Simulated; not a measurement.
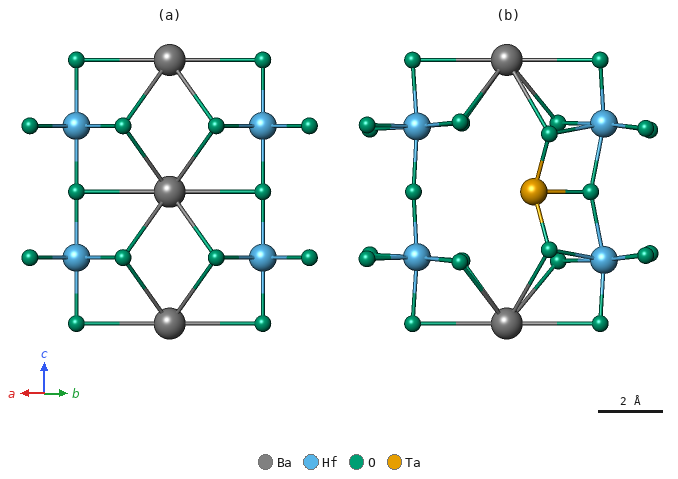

Left: perfect BaHfO3. Right: the same region with one point defect, after relaxing the atoms in a supercell of 40 sites. Style: ball-and-stick. Shown: the atoms within 5.4 Å of one point, in a slice 4.2 Å thick across the line of sight, along [110].

Method: DFT, PBEsol, PAW, plane waves. Set-up: plane-wave cutoff 420 eV; k-point mesh 1 × 1 × 1; mesh shifted by (0.25, 0.25, 0.25); collinear spin. Fermi-Dirac smearing of 0.01 eV. A uniform background neutralises the charged cell. The axes drawn are those of the host's conventional cell.

### Which defect is it?

A barium atom is replaced by tantalum.

The charge state of the cell is +2.

### How does the lattice respond?

In the host the Ba atom has 12 O at 2.94 Å; the Ta atom ends with 4 O at 1.95 to 1.96 Å. Of the host's atoms, an oxygen atom moves furthest from its site, by 0.39 Å. The Ta atom itself moves about 1.11 Å from where it was put, the exact value depending on how a shift of the host is counted. The cell's net moment is 1.00 μB.

Limits of the set-up: the periodic images lie only 8.3 Å apart, so the values are limited by the cell's size; the cell is charged, on a uniform background, and energies carry no finite-size correction.

Run time: the PBEsol relaxation behind this (40 atoms in its input) took 12 s of wall time on one NVIDIA GB200 GPU, with 8 threads of Arm Neoverse V2. Command: `dft run in.yaml --threads 8 --pin off --max-ram 118750MiB --runs-dir r --events-out ev --progress --plain --backend cuda --devices 0, --max-vram 170GiB`. The machine was shared with other jobs. The program was a development build.
